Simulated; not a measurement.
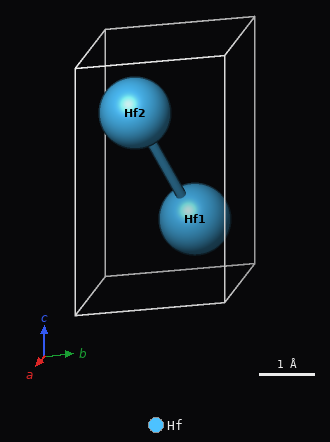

Fig. 1: The structure as given in the input (ball-and-stick view of the cell of the calculation, seen slightly off an axis; atoms are numbered from 1 in the order of the input). Near neighbours in the crystal (not all of them lie inside the picture): Hf has 12 Hf at 2.89 to 2.91 Å.

**Single-point calculation of Hf**

System: Hf (2 atoms in the cell).
Method: DFT, PBEsol, PAW with the program's default frozen-core files, scalar-relativistic, no spin polarisation.

It belongs to a series of runs on one base structure; here: volume scaled by 0.8, PAW files. Figures and captions count atoms from 1; the log counts them from 0 in places.

**Log**
```
Engine: dft, x86_64-unknown-linux-gnu
Pseudopotentials: kind: paw
Pseudopotential: Hf, paw, valence charge 26, recommended cutoff 420 eV (normal), Hf.paw
Functional definition: PBEsol
  exchange = pbesol_x
  correlation = pbesol_c
Crystal: 2 atoms, lattice volume = 34.574 Å³
Basis set: ecut = 420 eV, 687 PW (Γ), exchange–correlation on 40×40×64 points (8 copies of the dense FFT grid, shifted against one another)
Bands: 32, of which v1, the nominal top of the filled ones, is band 26 counted from 1 (25 counted from 0)
Symmetry: 24 space group operations
Space group: P63/mmc (ITA 194), of the structure as read, at distance tolerance 3.3e-5 Å
k-points: 120 of 1568
Non-local potential: Hf, projectors of the file, l = 0: 3, l = 1: 2, l = 2: 2, l = 3: 3
PAW form: soft (Blöchl's): semilocal exchange-correlation on the pseudo side does not see the compensation charge
PAW frozen core: Hf, regenerated for the run's functional, and the local potential with it (the file was generated under x = pbe(κ = 0.804, μ = 0.2195149727645171), c = pbe(β = 0.06672455060314922))
PAW one-centre angular grid: Hf, 590 points (default); XC on 64 Gauss nodes
Initial density: superposition of atomic densities (neutral atoms: chi_scale 0, normalization atom), corrected by the library's trained network
Initial wavefunctions: pseudopotential atomic-orbital guess
Functional: x = pbesol(κ = 0.804, μ = 0.12345679012345678), c = pbesol(β = 0.046)
SCF iter   1: F=—  HF=-31195.225282 eV  |F-HF|=—  |Δ(HF+E_count)|=         —  Δρ=4.39e-3  dr2=3.61e-3  ethr=1.77e-3  ⟨swp⟩=5.6  Hψ=13893  notcnv=0
preconditioner: auto → Kerker (q_TF=auto, 2.920 Å⁻¹)  [metal: Δε(μ)=0.009 eV  Ē_g=17.839 eV  σ=0.080 eV  W_gap=0.03  n_scr=22 (ndim 8)  ℏωp=43.8 eV  f_vac=0.000  D(μ)=1.55/eV (n_scr^D=22)]
SCF iter   2: F=—  HF=-31195.226915 eV  |F-HF|=—  |Δ(HF+E_count)|=   1.63e-3  Δρ=2.53e-3  dr2=1.22e-3  ethr=6.95e-6  ⟨swp⟩=2.4  Hψ=7993  notcnv=0
SCF iter   3: F=—  HF=-31195.227103 eV  |F-HF|=—  |Δ(HF+E_count)|=   1.88e-4  Δρ=9.72e-4  dr2=3.11e-4  ethr=2.34e-6  ⟨swp⟩=2.3  Hψ=6630  notcnv=0
SCF iter   4: F=—  HF=-31195.226933 eV  |F-HF|=—  |Δ(HF+E_count)|=   1.71e-4  Δρ=2.88e-4  dr2=2.22e-5  ethr=5.98e-7  ⟨swp⟩=2.1  Hψ=6915  notcnv=0
SCF iter   5: F=—  HF=-31195.226963 eV  |F-HF|=—  |Δ(HF+E_count)|=   3.08e-5  Δρ=5.58e-5  dr2=5.29e-7  ethr=4.26e-8  ⟨swp⟩=2.2  Hψ=7015  notcnv=0
SCF iter   6: F=-31195.226963 eV  HF=-31195.226963 eV  |F-HF|=1.96e-8  |Δ(HF+E_count)|=   1.13e-7  Δρ=9.92e-6  dr2=2.77e-8  ethr=1.92e-10  ⟨swp⟩=9.5  Hψ=23431  notcnv=0
SCF 1 converged in 6 iterations: F = -31195.226963 eV  dr2 = 2.77e-8
  greatest PAW one-centre occupation: 0.998 electrons in one spin orbital (limit 2), on the Hf atom at site 1 (counted from 0), in its partial waves of l = 0
SCF converged after 6 iterations
Free energy (F): -31195.226963 eV
Harris-Foulkes:  -31195.226963 eV  (|F-HF|=1.96e-8)
Internal energy: -31195.193563 eV  (E = F + TS)
E sigma→0 (E₀):  -31195.210263 eV
Entropy (-TS):   -0.033400 eV (-16.700 meV/atom)
Fermi energy:    26.063175 eV
--- Per-component energies (eV) ---
  E_band       = 414.761171
  E_kinetic    = 872.734047
  E_local      = -8732.475277  (includes V_loc(G=0)·N_el)
  E_nonlocal   = -2474.522722
  E_hartree    = 4234.032771
  E_xc         = -604.095635
  E_vxc        = -543.156872  (∫ρ·V_xc dr)
  E_paw        = -13620.700623  (= ΣΔE_a)
  E_vpaw       = 2824.124639  (= ΣTr[D̂ρ^β])
  E_aug_tail   = -0.000003  (compensation charges beyond the density's cutoff)
  E_ewald      = -10872.668304
  E_core_change = 2.502183  (= ΣΔE_core)
  E_smearing   = -0.033400  (= −TS)
  E_closure    = -0.000000  (closes the sum)
  Σ components = -31195.226963   (vs F -31195.226963, Δ=0.00e0)
--- Forces (eV/Å), atoms counted from 1 ---
  atom   1  Hf    -0.00000000     0.00000000     0.00000000
  atom   2  Hf    -0.00000000    -0.00000000     0.00000000
  max |Σ_I F_I| component: 1.11e-16 eV/Å
--- Stress (GPa, compression-positive) ---
       36.518055       0.000000       0.000000
       -0.000000      36.518055       0.000000
        0.000000       0.000000      36.448637
  P = ⅓ Tr σ = 36.4949 GPa (364.949 kbar)
--- Band table (eV; the first three rows and the last of 120) ---
  k-point 0: bands = ["-35.3541", "-35.1506", "-5.1260", "-3.4779", "-3.4779", "-3.2358", "-3.2281", "-3.2281", "14.7484", "14.7756", "14.7911", "14.8191", "14.8191", "14.8368", "14.8368", "14.8474", "14.8474", "14.8656", "14.9107", "14.9107", "14.9680", "14.9742", "17.9013", "21.4234", "27.2362", "27.2362", "27.3240", "27.8085", "28.3108", "28.3108", "29.4025", "29.4025"]
  k-point 1: bands = ["-35.3465", "-35.1585", "-5.0618", "-3.4685", "-3.4685", "-3.3174", "-3.2377", "-3.2377", "14.7452", "14.7834", "14.7870", "14.8075", "14.8075", "14.8392", "14.8392", "14.8527", "14.8527", "14.8641", "14.9155", "14.9155", "14.9682", "14.9740", "18.0948", "21.4160", "27.1472", "27.1472", "27.1748", "27.4653", "28.1630", "28.1630", "29.6949", "29.6949"]
  k-point 2: bands = ["-35.3247", "-35.1809", "-4.8761", "-3.5445", "-3.4418", "-3.4418", "-3.2652", "-3.2652", "14.7423", "14.7764", "14.7962", "14.7962", "14.7996", "14.8224", "14.8224", "14.8588", "14.8762", "14.8762", "14.9225", "14.9225", "14.9689", "14.9733", "18.6417", "21.3287", "26.7304", "26.7887", "27.0157", "27.0157", "27.8146", "27.8146", "30.4124", "30.4124"]
  k-point 119: bands = ["-35.1144", "-35.1144", "-4.7387", "-4.7387", "-4.2854", "-4.2854", "-3.5502", "-3.5502", "14.8140", "14.8140", "14.8215", "14.8215", "14.8304", "14.8304", "14.8449", "14.8449", "14.8611", "14.8611", "14.8687", "14.8687", "14.9279", "14.9279", "23.4731", "23.4731", "24.4952", "24.4952", "26.2190", "26.2190", "28.9723", "28.9723", "32.8422", "32.8422"]
--- Löwdin populations: 2 sites ---
  site symbol       q [e]
     0     Hf     25.9670
     1     Hf     25.9670
  spilling = 0.001270 (of n_electrons = 52.000000)
```

**File populations.tsv**
```
# site	symbol	l	j	q
# orbitals = lowdin
# n_electrons = 52.000000
# spilling = 0.001270
0	Hf	0_5S	-	1.929069
0	Hf	0_6S	-	0.711065
0	Hf	1_5P	-	5.946271
0	Hf	2_5D	-	3.392708
0	Hf	3_4F	-	13.987862
1	Hf	0_5S	-	1.929069
1	Hf	0_6S	-	0.711065
1	Hf	1_5P	-	5.946271
1	Hf	2_5D	-	3.392708
1	Hf	3_4F	-	13.987862
```

The run was set up as follows.

**The input**
```yaml
crystal:
  lattice:
    - [2.9131026754, 0.0, 0.0]
    - [-1.4565513377, 2.5228209207, 0.0]
    - [0.0, 0.0, 4.7044968894]
  atoms:
    - { symbol: Hf, position: [0.3333333333, 0.6666666667, 0.25] }
    - { symbol: Hf, position: [0.6666666667, 0.3333333333, 0.75] }
kpoints:
  mp_grid: { grid: [14, 14, 8] }
scf:
  occupations: { method: fermi_dirac, width: 0.08 }
hamiltonian:
  xc: pbesol
  pseudopotentials: { kind: paw }
output:
  forces: true
  stress: true
  eigenvalues: true
  populations: true
```

Command:
```bash
dft run input.yaml --threads 1 --pin off --max-ram 2048MiB --backend cpu --events-out ev --progress --plain --runs-dir out
```

**Summary**

| quantity | value |
| --- | --- |
| outcome | converged |
| space group (tolerance 0.01 Å) | P6₃/mmc (194) |
| electrons treated | 52 |
| free energy | −31195.2270 eV |
| Fermi energy | 26.063 eV |
| pressure | 36.49 GPa |
| largest force (length of the vector) | under 0.001 eV/Å |
| hardware | 1 thread of Intel Xeon (Sapphire Rapids), 64 GiB of memory available, shared host |
| wall time | 4.6 s |
| peak memory | 0.45 GiB |

**Notes**

Spin–orbit coupling is left out, which matters for Hf. The cell is under a pressure of 36 GPa at this level, so it is not at its volume of zero pressure.
